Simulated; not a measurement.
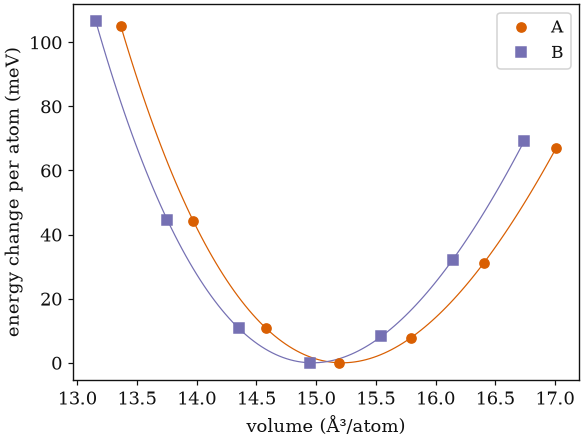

The figure compares two calculations of the energy against volume, each curve from its own zero. The first is for V, space group Pm-3m (No. 221).

The cell holds 1 atom.

Calculation: plane-wave DFT, scalar-relativistic PAW made under PBE with cores redone for the functional, no dispersion; the given relaxed cell is scaled uniformly, energy at zero smearing counts from the unscaled cell, pressure at the given Fermi-Dirac smearing is positive in compression. Level: BLYP, no spin polarisation.

```csv
setting,value
wave cutoff,420 eV
smearing width,0.1 eV
k mesh,14×14×14
```

In the second, the level changes from BLYP to revPBE, each curve being scaled from that level's own relaxed cell.

### Which of A and B is the second calculation, and what did the change do?

B. The equilibrium volume falls from 15.22 to 14.97 Å³/atom (−1.6 %) and the bulk modulus rises from 122 to 126 GPa (+3.3 %).

V0 and the bulk modulus come from third-order Birch–Murnaghan fits.

Wall-clock times: revPBE equation of state (7 runs), 0.41 to 0.7 s each on 2 threads of Intel Xeon 6975P-C (Granite Rapids); BLYP equation of state (7 runs), 0.6 to 1.7 s each on 2 threads of Arm Neoverse V2. Each time covers all that its run computed. The hosts were shared with other jobs. The program was a development build.
